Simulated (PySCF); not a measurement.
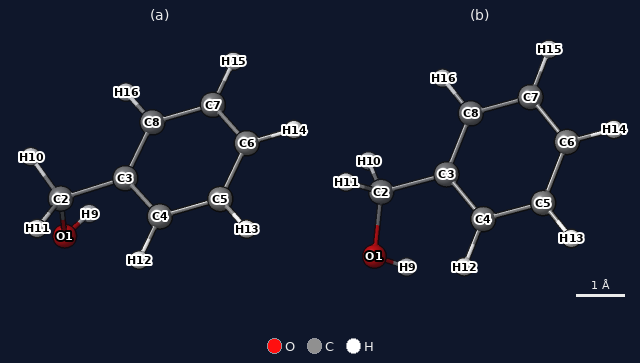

The structure of C7H8O before (left) and after (right) a relaxation, at one scale.

The picture is a ball-and-stick view, seen at a tilt.

The start comes from GFN2-xTB.

These are results of PySCF 2.14.0, density-fitted response routines, PBE0-D3(BJ)/def2-SVP geometry optimisation, gas phase, not measurements. 

**What changed between the two?**

After 11 geometry steps the energy has fallen by 2.68 kcal/mol. The largest force component goes from 0.74 to 0.015 eV/Å. The atom that moves furthest after the best rigid fit is H9 (1.34 Å). Largest moves by element: H 1.34 Å, O 0.86 Å, C 0.33 Å. Near-neighbour distances that change, for instance: O1–C2 1.415 → 1.400 Å, C4–H12 1.080 → 1.093 Å, C2–H11 1.092 → 1.104 Å, C3–C4 1.389 → 1.399 Å. Bond angles that change, for instance: H10–C2–H11 108.7° → 106.1°, O1–C2–H10 110.1° → 112.2°. Among other motions, torsion angles change about C2–C3 by about 60°. The run took about 3 core-minutes on a shared host.
